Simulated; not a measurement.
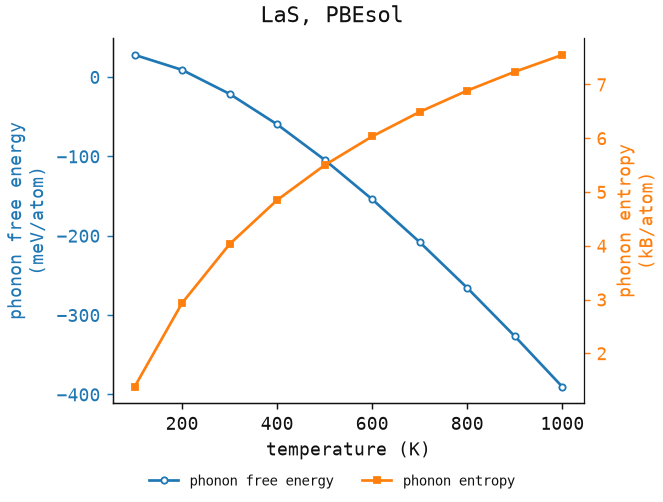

Method: plane-wave density functional theory, PAW datasets, Gaussian smearing 0.15 eV: harmonic lattice thermodynamics at fixed volume from displacements in the supercell given; kB is Boltzmann's constant. Level: PBEsol, no spin polarisation.

```tsv
setting	value
PAW set	soft_2
wave cutoff	420 eV
k mesh of unit cell	10×10×10
supercell	(2, 2, 2)
```

Cell as given: a = 4.105 Å, b = 4.105 Å, c = 4.105 Å, α = 60.00°, β = 60.00°, γ = 60.00°; 2 atoms.

Phonon free energy and phonon entropy against temperature for LaS, space group Fm-3m (No. 225) (cell built by us, not taken from a database).

The phonon free energy falls from 28 meV/atom at temperature 100 K to −390 meV/atom at 1000 K. The phonon entropy rises from 1.376 kB/atom at temperature 100 K to 7.550 kB/atom at 1000 K. The zero point phonon energy is 32.4 meV/atom.

Note: a metal or a gap under 0.1 eV, low and unstable modes depend on mesh and smearing.

Run time: a run of the PBEsol phonon calculation behind this took 41 s of wall time on 4 threads of Intel Xeon Platinum 8259CL (Skylake/Cascade Lake), with a peak memory of 1.5 GiB. The host was shared, and the program was a development build.
